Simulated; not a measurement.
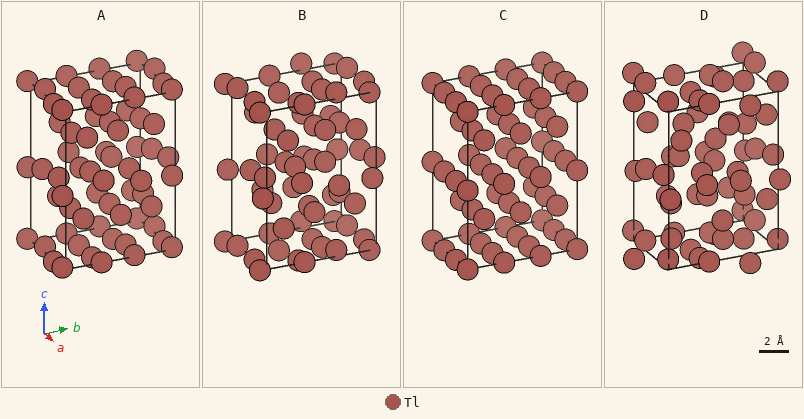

First-principles dynamics of a 36-atom cell of Tl, 1.12 ps long. The cell was cut from the hcp crystal. 4 frames in shuffled order; frame C is the first. The picture is a spheres-only view of the simulation cell, seen slightly off an axis. Atoms are followed out of the cell.

Theory: DFT PBE, scalar-relativistic, plane waves, PAW. Run with plane-wave cutoff 420 eV; k-point mesh 1 × 1 × 1; Fermi-Dirac smearing 0.11 eV; volume 1.1 times that of the reference cell; Langevin thermostat (NVT); set temperature 1300 K; time step 4.5 fs; friction 0.02 per fs.

> Put the frames in order of time.

C, A, B, D, at 0 fs, 94 fs, 351 fs, 1.12 ps; the root-mean-square distance from the start grows as 0.00, 0.30, 0.60, 0.89 Å. In the second half of the run the atoms are, in the root-mean-square, this far from where they began (common drift taken out): Tl 0.83 Å. The potential energy sinks well below that of the force-free first frame, so the starting arrangement isn't stable at these settings: the atoms shift into a lower-energy one. With so coarse a k-point mesh for this cell that can be an artefact of the sampling.

Limits of the set-up: the k-point mesh may be coarse for a cell with partly filled bands.

The run took 11 min on 4 threads of Intel(R) Xeon(R) 6975P-C (Granite Rapids) (shared host), peak memory 1.4 GiB.
